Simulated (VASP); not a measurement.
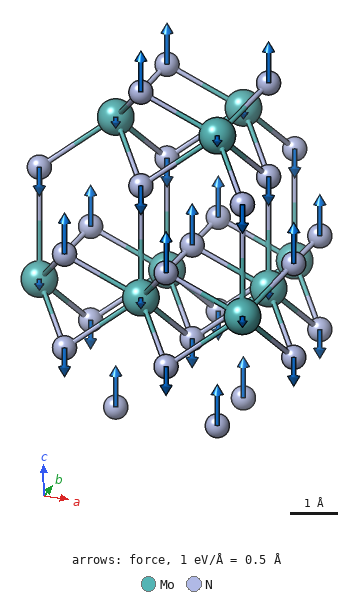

Starting geometry of a crystal of MoN2 (a generated structure, set up in R3m) with the computed forces as blue arrows. A ball-and-stick model of the atoms within 4.2 Å of the atom that moves most (axes of the conventional cell (3 times the calculation's cell)), seen slightly off an axis. Lengths and directions refer to the drawn axes.

The run lets cell and atoms move.

Theory: VASP, Kohn-Sham DFT of a periodic cell, LDA, VASP PAW LDA potentials, recommended.

Input file:
```
PREC = Accurate
ENCUT = 350
EDIFF = 1E-7
ISMEAR = 0
SIGMA = 0.02
LREAL = F
LASPH = T
NELM = 100
ALGO = Normal
ISIF = 4
LWAVE = F
LCHARG = F
GGA = CA
IBRION = 2
NSW = 80
EDIFFG = -0.002
```

Launched with:
```bash
cat potpaw_LDA.64/Mo_sv/POTCAR potpaw_LDA.64/N/POTCAR > POTCAR
mpirun -np 1 vasp_std > vasp.out
```

### What follows when this structure is relaxed?

It isn't relaxed: the largest force vector, on an N atom, is 1.85 eV/Å. The atoms end up moving mostly along the starting forces (cosine between the two patterns 0.97). An N atom moves most relative to the cell: 0.052 Å along +c. Largest moves by element: N 0.052 Å, Mo 0.003 Å. The drawn cell changes at constant volume: a = b 2.889 → 2.924 Å (+1.2 %), c 10.855 → 10.592 Å (−2.4 %). Near-neighbour distances that change, for instance: Mo–N 2.451 → 2.346 Å, Mo–Mo 2.889 → 2.924 Å, Mo–N 1.887 → 1.921 Å, Mo–N 2.036 → 2.063 Å. The space group stays R3m (No. 160). After 12 geometry steps the energy has fallen by 36.7 meV per atom. Largest force component: 1.9 eV/Å at the start, 0.002 eV/Å at the end. The pressure goes from 39.34 to 27.33 GPa. It ran on 1 thread of Intel(R) Xeon(R) Platinum 8259CL CPU @ 2.50GHz (Skylake/Cascade Lake), with other jobs on the host.

Run time: the LDA cell relaxation behind this (3 atoms in its input) took 40 s on one MPI rank of Intel Xeon Platinum 8259CL (Skylake/Cascade Lake). The machine was shared, so the time is rough.
